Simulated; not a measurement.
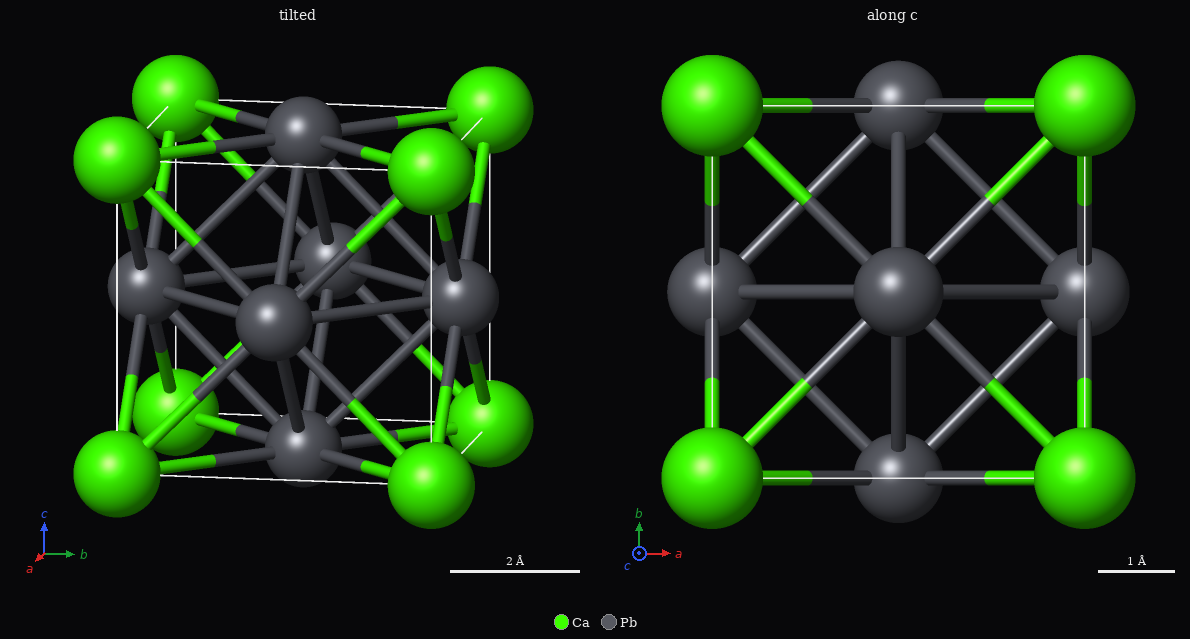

This ball-and-stick model is shown slightly off an axis and along the c axis. The frame is the unit cell; atoms at its boundary are shown with their periodic copies. Cell: a = 4.96 Å, b = 4.96 Å, c = 4.97 Å, α = 90.00°, β = 90.00°, γ = 90.00°.

Its origin is a structure based on an entry of the Crystallography Open Database. Earlier steps of the study may have refined or changed the cell and positions. An electronic-structure calculation with the program was run on it.

Q: Describe the crystal.

A: The stoichiometry is CaPb3. Within 0.01 Å the space group is Pm-3m (No. 221), primitive cubic: Cu₃Au (L1₂) type. One cell contains 1 Ca, 3 Pb, 4 atoms in all.

Results below were computed with an electronic-structure code, DFT PBE, scalar-relativistic, plane waves, PAW; the settings were 420 eV cutoff, k-point mesh 10×10×10, Gaussian smearing of 0.1 eV, no spin polarisation.

Q: What is the electronic character?

A: No gap: in this calculation bands cross the Fermi level.

Q: State the Bader charges by element.

A: Ca +1.27 e; Pb -0.42 e.

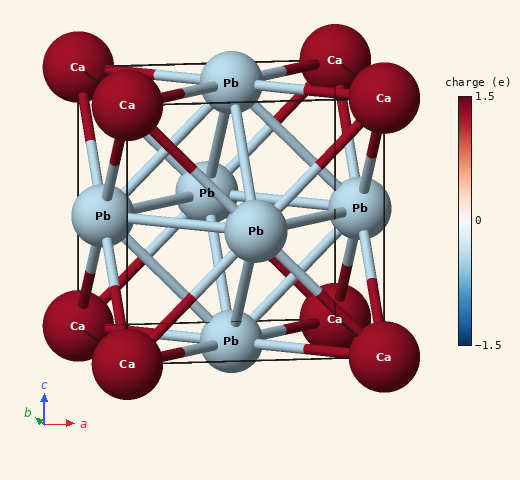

The atoms coloured by those charges. The run's cell of 4 atoms is drawn.

Q: Does the calculation find this structure at rest?

A: Yes. All forces vanish to within 0.01 eV/Å. The pressure is 0.0 GPa, close to zero.

Cost: the PBE single point behind this (4 atoms in its input) took 99 s on one thread of Arm Neoverse V1, with a peak memory of 0.78 GiB. Command: `dft run input.yaml --threads 1 --pin off --max-ram 2560MiB --backend cpu --events-out ev --progress --plain --runs-dir out`. The host was shared, and the program was a development build.
